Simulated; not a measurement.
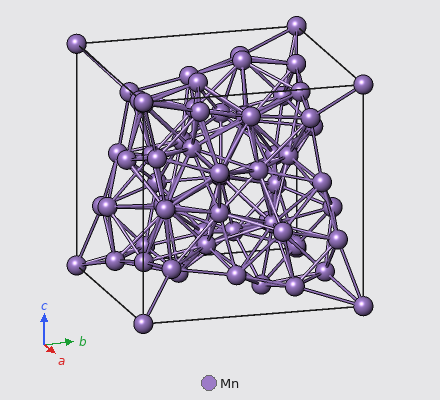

The structure; the drawing may span several cells.

Given this structure, the end point of a relaxation with DFT, RPBE, plane waves (420 eV) with PAW, scalar-relativistic; the starting structure was generated, so it need not be a known form of this composition, written in its standard cell:

```yaml
crystal:
  lattice:
    - [8.73802, 0.00000, 0.00000]
    - [0.00000, 8.73802, 0.00000]
    - [0.00000, 0.00000, 8.73802]
  atoms:
    - { symbol: Mn, position: [0.81554, 0.18446, 0.18446] }
    - { symbol: Mn, position: [0.85566, 0.14434, 0.46751] }
    - { symbol: Mn, position: [0.85566, 0.46751, 0.14434] }
    - { symbol: Mn, position: [0.91132, 0.08868, 0.71567] }
    - { symbol: Mn, position: [0.91132, 0.71567, 0.08868] }
    - { symbol: Mn, position: [0.78433, 0.41132, 0.41132] }
    - { symbol: Mn, position: [0.18446, 0.81554, 0.18446] }
    - { symbol: Mn, position: [0.14434, 0.85566, 0.46751] }
    - { symbol: Mn, position: [0.46751, 0.85566, 0.14434] }
    - { symbol: Mn, position: [0.08868, 0.91132, 0.71567] }
    - { symbol: Mn, position: [0.71567, 0.91132, 0.08868] }
    - { symbol: Mn, position: [0.41132, 0.78433, 0.41132] }
    - { symbol: Mn, position: [0.18446, 0.18446, 0.81554] }
    - { symbol: Mn, position: [0.46751, 0.14434, 0.85566] }
    - { symbol: Mn, position: [0.14434, 0.46751, 0.85566] }
    - { symbol: Mn, position: [0.71567, 0.08868, 0.91132] }
    - { symbol: Mn, position: [0.08868, 0.71567, 0.91132] }
    - { symbol: Mn, position: [0.41132, 0.41132, 0.78433] }
    - { symbol: Mn, position: [0.00000, 0.00000, 0.00000] }
    - { symbol: Mn, position: [0.31554, 0.31554, 0.31554] }
    - { symbol: Mn, position: [0.35566, 0.35566, 0.03249] }
    - { symbol: Mn, position: [0.03249, 0.35566, 0.35566] }
    - { symbol: Mn, position: [0.35566, 0.03249, 0.35566] }
    - { symbol: Mn, position: [0.14434, 0.14434, 0.53249] }
    - { symbol: Mn, position: [0.53249, 0.14434, 0.14434] }
    - { symbol: Mn, position: [0.14434, 0.53249, 0.14434] }
    - { symbol: Mn, position: [0.08868, 0.08868, 0.28433] }
    - { symbol: Mn, position: [0.28433, 0.08868, 0.08868] }
    - { symbol: Mn, position: [0.08868, 0.28433, 0.08868] }
    - { symbol: Mn, position: [0.31554, 0.68446, 0.68446] }
    - { symbol: Mn, position: [0.35566, 0.64434, 0.96751] }
    - { symbol: Mn, position: [0.35566, 0.96751, 0.64434] }
    - { symbol: Mn, position: [0.41132, 0.58868, 0.21567] }
    - { symbol: Mn, position: [0.41132, 0.21567, 0.58868] }
    - { symbol: Mn, position: [0.28433, 0.91132, 0.91132] }
    - { symbol: Mn, position: [0.68446, 0.31554, 0.68446] }
    - { symbol: Mn, position: [0.64434, 0.35566, 0.96751] }
    - { symbol: Mn, position: [0.96751, 0.35566, 0.64434] }
    - { symbol: Mn, position: [0.58868, 0.41132, 0.21567] }
    - { symbol: Mn, position: [0.21567, 0.41132, 0.58868] }
    - { symbol: Mn, position: [0.91132, 0.28433, 0.91132] }
    - { symbol: Mn, position: [0.68446, 0.68446, 0.31554] }
    - { symbol: Mn, position: [0.96751, 0.64434, 0.35566] }
    - { symbol: Mn, position: [0.64434, 0.96751, 0.35566] }
    - { symbol: Mn, position: [0.21567, 0.58868, 0.41132] }
    - { symbol: Mn, position: [0.58868, 0.21567, 0.41132] }
    - { symbol: Mn, position: [0.91132, 0.91132, 0.28433] }
    - { symbol: Mn, position: [0.50000, 0.50000, 0.50000] }
    - { symbol: Mn, position: [0.81554, 0.81554, 0.81554] }
    - { symbol: Mn, position: [0.85566, 0.85566, 0.53249] }
    - { symbol: Mn, position: [0.53249, 0.85566, 0.85566] }
    - { symbol: Mn, position: [0.85566, 0.53249, 0.85566] }
    - { symbol: Mn, position: [0.64434, 0.64434, 0.03249] }
    - { symbol: Mn, position: [0.03249, 0.64434, 0.64434] }
    - { symbol: Mn, position: [0.64434, 0.03249, 0.64434] }
    - { symbol: Mn, position: [0.58868, 0.58868, 0.78433] }
    - { symbol: Mn, position: [0.78433, 0.58868, 0.58868] }
    - { symbol: Mn, position: [0.58868, 0.78433, 0.58868] }
```

**Predict the [001] zone-axis pattern (200 kV, kinematic, B = 0.8 Å²).**

The spots form a square net with both shortest vectors at d = 6.18 Å, 90.0° apart. They are 1 -1 0 (itself too weak to see) and 1 1 0 (itself too weak to see). The pattern has symmetry 4mm. The lattice centring (I) removes all reflections that break h + k + l = 2n; reflections such as 1 -1 0, 1 1 0, 0 2 0 are allowed by the space group alone, but for these atoms absent or too weak to see.

Strongest reflections with d > 1.78 Å, one of each family (|F|² from tabulated Gaussian fits of the electron scattering factors, times a small damping for the curvature of the Ewald sphere):

```tsv
hkl	d (Å)	I (strongest = 100)
3 3 0	2.060	100
4 0 0	2.185	22
2 2 0	3.089	1
3 1 0	2.763	0
```

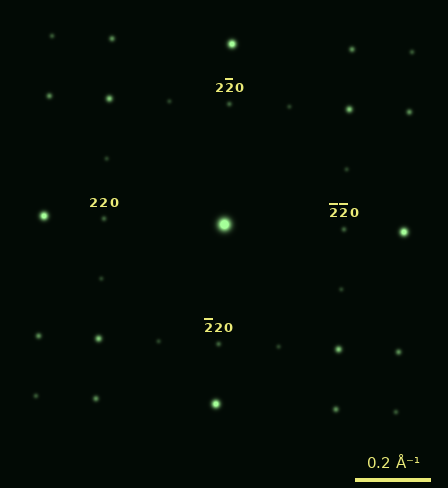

Calculated pattern, seen from the source side with [001] pointing towards the source.

Timing: the RPBE relaxation behind this (29 atoms in its input) took 3.8 min (wall time) on 8 threads (processor not recorded). The program was a development build.
